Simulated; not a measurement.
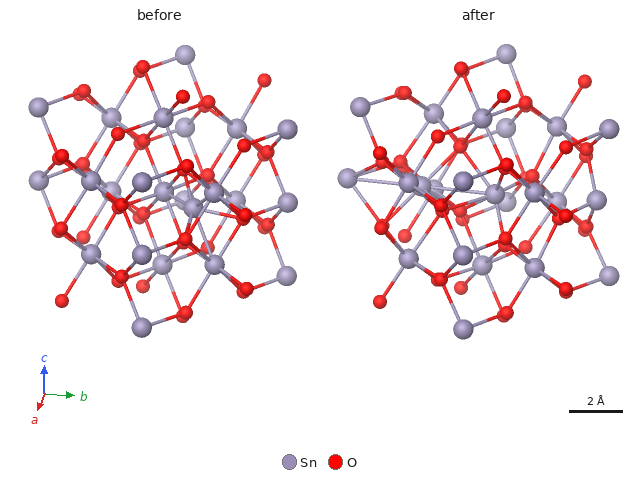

The structure of a defect cell of composition Sn25O48 (cell charge +4) before (left) and after (right) a relaxation, at one scale.

Style: ball-and-stick. Shown: the atoms within 5.8 Å of the atom that moves most (axes of the cell of the calculation (origin shifted)), from a free direction.

Theory: DFT, PBEsol, PAW, plane waves. Set-up: plane-wave cutoff 420 eV; k-point mesh 1 × 1 × 1; mesh shifted by (0.25, 0.25, 0.25); no spin polarisation; atoms relaxed in a fixed cell; force threshold 0.03 eV/Å; at most 80 steps.

Question: Summarise the run.

Answer: The atom that moves furthest is a Sn atom (2.36 Å along −b). By element the largest moves are Sn 2.36 Å, O 0.29 Å. The cell doesn't change. Near-neighbour distances that change, for instance: O–Sn 2.029 → 4.264 Å, O–Sn 4.288 → 2.106 Å, Sn–Sn 4.797 → 2.839 Å, O–Sn 2.056 → 3.891 Å. New near contacts form, among them: O–Sn (2.84 → 1.96 Å), O–Sn (3.67 → 1.98 Å), O–Sn (4.29 → 2.11 Å). Near contacts open, among them: O–Sn (1.94 → 3.01 Å), O–Sn (1.96 → 3.29 Å), O–Sn (2.03 → 4.26 Å), O–Sn (2.06 → 3.89 Å). Among the angles between lasting bonds that change: Sn–O–Sn 166.3° → 108.3°, Sn–O–Sn 65.1° → 118.4°, Sn–O–Sn 159.4° → 108.3°. Over 18 geometry steps the energy falls by 29.624 eV per cell of the calculation. The largest force component goes from 31 to 0.016 eV/Å. Cost: 14 s on 1 × NVIDIA GB200 with 8 threads of Arm Neoverse-V2, peak memory 1.9 GiB.

Limits of the set-up: the cell is charged, on a uniform background, and energies carry no finite-size correction.
